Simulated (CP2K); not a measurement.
**Au: 6 runs along one coordinate**

System: Au (Pm-3m, 1 atom in the cell).
Method: Kohn-Sham DFT of a periodic cell, LDA, GTH-PADE with UZH-TZVP basis, no spin polarisation (CP2K 2026.2).

The 6 runs differ only in the geometry, by an even scaling of the cell at fixed fractional positions. The structure was built on a prototype by a generator; it need not be a known phase.

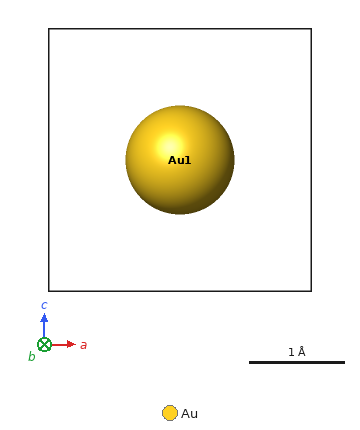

Figure 1. The structure of run 4 (ball-and-stick view of the cell of the calculation, along the b axis; atoms are numbered from 1 in the order of the input). An atom can appear more than once, as a periodic image.

## Input of run 4
```
&GLOBAL
  PROJECT au_eos
  RUN_TYPE ENERGY_FORCE
  PRINT_LEVEL LOW
&END GLOBAL
&FORCE_EVAL
  METHOD QS
  STRESS_TENSOR ANALYTICAL
  &DFT
    BASIS_SET_FILE_NAME BASIS_MOLOPT_UZH
    POTENTIAL_FILE_NAME GTH_POTENTIALS
    WFN_RESTART_FILE_NAME previous-RESTART.kp
    &MGRID
      CUTOFF 500
      REL_CUTOFF 60
      NGRIDS 5
    &END MGRID
    &QS
      METHOD GPW
      EPS_DEFAULT 1.0E-10
    &END QS
    &KPOINTS
      SCHEME MONKHORST-PACK 10 10 10
      GAMMA_CENTERED T
      SYMMETRY T
      SYMMETRY_BACKEND SPGLIB
    &END KPOINTS
    &SCF
      SCF_GUESS RESTART
      EPS_SCF 1.0E-6
      MAX_SCF 100
      ADDED_MOS 11
      CHOLESKY OFF
      EPS_EIGVAL 1.0E-7
      &DIAGONALIZATION ON
        ALGORITHM STANDARD
      &END DIAGONALIZATION
      &MIXING ON
        METHOD BROYDEN_MIXING
        ALPHA 0.4
        BETA 1.5
        NBUFFER 8
      &END MIXING
      &SMEAR ON
        METHOD FERMI_DIRAC
        ELECTRONIC_TEMPERATURE [K] 1160.452
      &END SMEAR
    &END SCF
    &XC
      &XC_FUNCTIONAL
        &LDA_X
        &END LDA_X
        &LDA_C_PW
        &END LDA_C_PW
      &END XC_FUNCTIONAL
    &END XC
    &PRINT
      &KPOINTS ON
      &END KPOINTS
      &MULLIKEN ON
      &END MULLIKEN
      &MO ON
        ENERGIES T
        OCCUPATION_NUMBERS T
        &EACH
          QS_SCF 0
        &END EACH
        ADD_LAST NUMERIC
      &END MO
    &END PRINT
  &END DFT
  &SUBSYS
    &CELL
      ABC 2.7666119212 2.7666119212 2.7666119212
      ALPHA_BETA_GAMMA 90.0000000000 90.0000000000 90.0000000000
      PERIODIC XYZ
    &END CELL
    &COORD
      Au  1.3833059606 1.3833059606 1.3833059606
    &END COORD
    &KIND Au
      BASIS_SET TZVP-MOLOPT-PBE-GTH-q11
      POTENTIAL GTH-PADE-q11
    &END KIND
    &PRINT
      &ATOMIC_COORDINATES ON
      &END ATOMIC_COORDINATES
      &CELL ON
      &END CELL
    &END PRINT
  &END SUBSYS
  &PRINT
    &FORCES ON
    &END FORCES
    &STRESS_TENSOR ON
    &END STRESS_TENSOR
  &END PRINT
&END FORCE_EVAL
```

Command:
```bash
OMP_NUM_THREADS=1 cp2k.psmp -i au_eos.inp -o au_eos.out
```

Lattice vectors (Å) and fractional positions of run 4:
```
   2.766612    0.000000    0.000000
   0.000000    2.766612    0.000000
   0.000000    0.000000    2.766612
Au  0.500000  0.500000  0.500000
```

Run 3 differs from it as follows:
```diff
-      ABC 2.7666119212 2.7666119212 2.7666119212
+      ABC 2.7299637395 2.7299637395 2.7299637395
-      Au  1.3833059606 1.3833059606 1.3833059606
+      Au  1.3649818698 1.3649818698 1.3649818698
```

## Results, with one run withheld

```tsv
run	volume per atom (Å³)	free energy per atom, from the lowest run given (meV)	pressure (GPa)
1	19.515	0.00	0.85
2	19.930	1.49	−1.93
3	20.346	?	?
4	21.176	43.15	−8.37
5	21.591	67.01	−10.01
6	22.006	94.83	−11.42
```

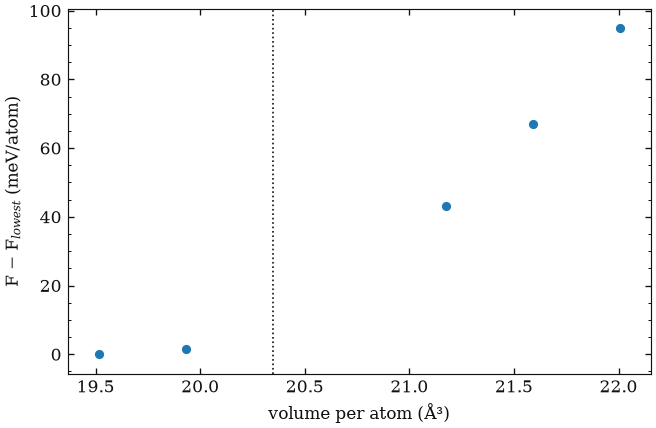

Figure 2. Free energy per atom of the runs given; the dotted line marks run 3.

Fit the runs given and predict run 3.

A cubic polynomial in V^(−2/3) (the Birch–Murnaghan form), fitted to the 5 runs given, misses them by at most 0.01 meV per atom. With x = V^(−2/3) − 0.13219 Å⁻², it reads F = 25.732 − 9895.1 x + 9.1876e+05 x² + 4.0362e+06 x³ (meV per atom). At run 3 it gives 9.72 meV per atom, and the run itself gives 9.71. The slope of the fit gives a pressure −dF/dV of −4.36 GPa there, and the run prints −4.36 GPa. The fit has its minimum at 19.635 Å³ per atom, where V d²F/dV² gives 134 GPa: the bulk modulus at this level, since symmetry fixes the shape and the positions.

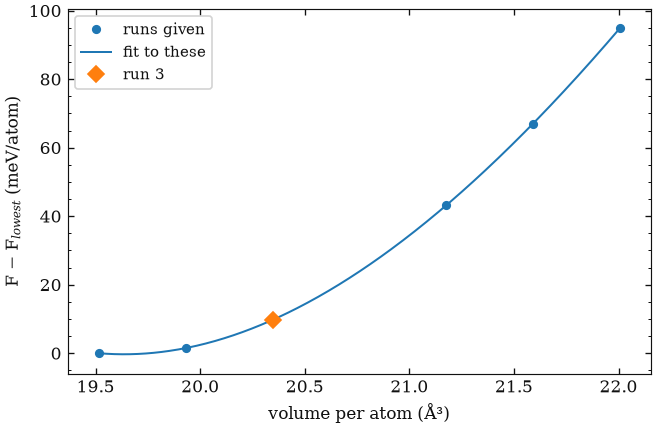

Figure 3. The fit and the withheld run.

## Some lines of the output (run 3)
```
[...]
 CELL| Volume [angstrom^3]:                                            20.345606
 CELL_REF| Volume [angstrom^3]:                                        20.345606
                        Smear method:                                FERMI_DIRAC
  Step     Update method      Time    Convergence         Total energy    Change
  Fermi energy:                                                 0.25366322864738
  Total energy:                                               -33.29395674061959
  Total energy (extrapolated to T->0):                        -33.29367351124900
 MO| E(Fermi):            0.253663 a.u.          6.902527 eV
```

Notes: Spin–orbit coupling is left out, which matters for Au.

Run times: 6 timed runs behind this (LDA single point) took 51 to 57 s of wall time each (median 54 s), on one thread of Arm Neoverse V2. The hosts were shared with other jobs, which can slow a run.
